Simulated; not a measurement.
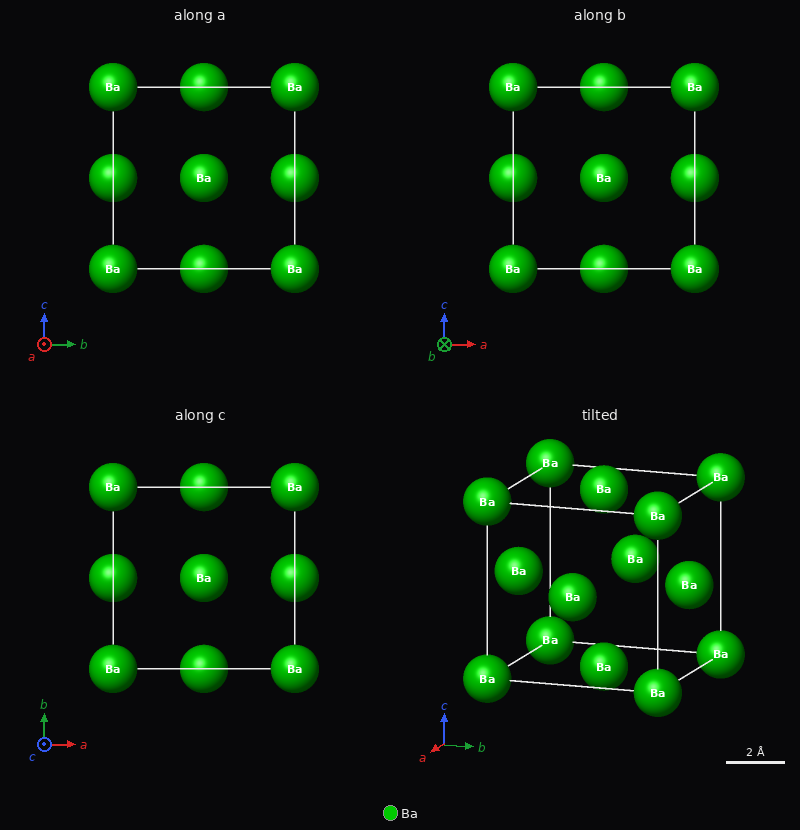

A spheres-only rendering, viewed along the a axis, along the b axis, along the c axis and slightly off an axis. The lines enclose the conventional unit cell; boundary atoms appear with their images.

Lattice parameters: a = 6.3552 Å, b = 6.3552 Å, c = 6.3552 Å, α = 90.000°, β = 90.000°, γ = 90.000°.

Question: Write down what is shown as a CIF with its space group and independent sites.

Answer:
```cif
data_structure
_symmetry_space_group_name_H-M 'F m -3 m'
_symmetry_Int_Tables_number 225
_cell_length_a 6.3552
_cell_length_b 6.3552
_cell_length_c 6.3552
_cell_angle_alpha 90.000
_cell_angle_beta 90.000
_cell_angle_gamma 90.000
_cell_volume 256.67
loop_
_atom_site_label
_atom_site_type_symbol
_atom_site_symmetry_multiplicity
_atom_site_Wyckoff_symbol
_atom_site_fract_x
_atom_site_fract_y
_atom_site_fract_z
_atom_site_occupancy
Ba1 Ba 4 a 0.0000 0.0000 0.0000 1
```

The model was built from a structure type filled with this element by a generator (whether the element takes this form wasn't checked). Earlier steps of the study may have refined or changed the cell and positions. The program was used for an electronic-structure calculation on it.

The run behind this took 8.8 s of wall time on one thread (processor not recorded). The program was a development build.
